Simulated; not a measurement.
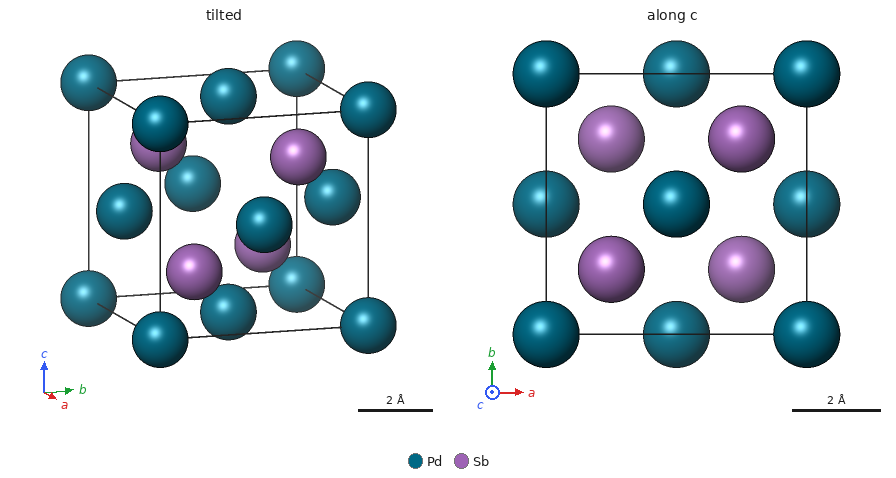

View slightly off an axis and along the c axis, drawn as a spheres-only model. The conventional unit cell is outlined; an atom on or near a face, edge or corner is repeated at each equivalent position. Cell: a = 5.96 Å, b = 5.96 Å, c = 5.96 Å, α = 90.00°, β = 90.00°, γ = 90.00°.

The structure was taken from a structure type filled with these elements by a generator (whether the compound takes this form wasn't checked). Earlier steps of the study, as a rule a relaxation of our own, may have changed the cell and positions, so they can lie some per cent off the listed ones. It was run through an electronic-structure code as a DFT input.

### What is this?

Chemical formula SbPd. Symmetry: F-43m (No. 216), face-centred cubic lattice. It belongs to the family called zinc blende (sphalerite type). It has 8 atoms to the cell (4 Sb, 4 Pd). Around each Pd lie four Sb in a tetrahedral arrangement at about 2.6 Å. Sb is coordinated by four Pd in a tetrahedral arrangement at about 2.6 Å.

All computed values are from the program, DFT r2SCAN, scalar-relativistic, plane waves, PAW. Settings: a kinetic-energy cutoff of 500 eV, k-points about 0.18 Å⁻¹ apart, Gaussian smearing of 0.05 eV, no spin polarisation.

### What is the band gap, if any?

No gap: in this calculation bands cross the Fermi level.

### What charge does Bader's analysis assign to each element?

Sb +0.48 e; Pd -0.48 e.

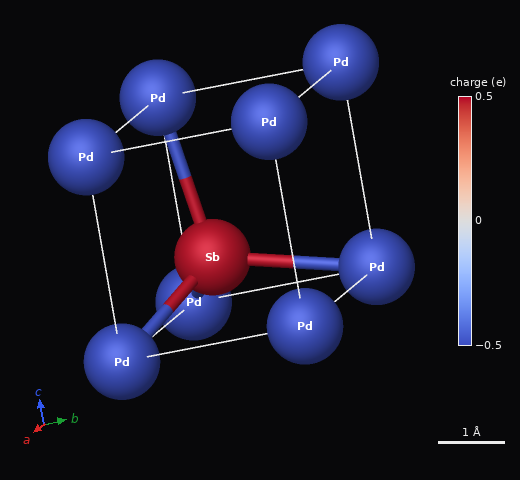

The atoms coloured by those charges. The run's cell of 2 atoms is drawn, so axes and origin can differ from the first picture.

### Is the structure relaxed at this level of theory?

Yes. All forces vanish to within 0.01 eV/Å. The pressure is 0.0 GPa, close to zero.

Timing: the r2SCAN single point behind this (2 atoms in its input) took 33 s on 2 threads of Arm Neoverse V2, with a peak memory of 0.51 GiB. Launch command: `dft run input.yaml --threads 2 --pin off --max-ram 2662MiB --backend cpu --events-out ev --progress --plain --runs-dir out`. The host was shared, and the program was a development build.
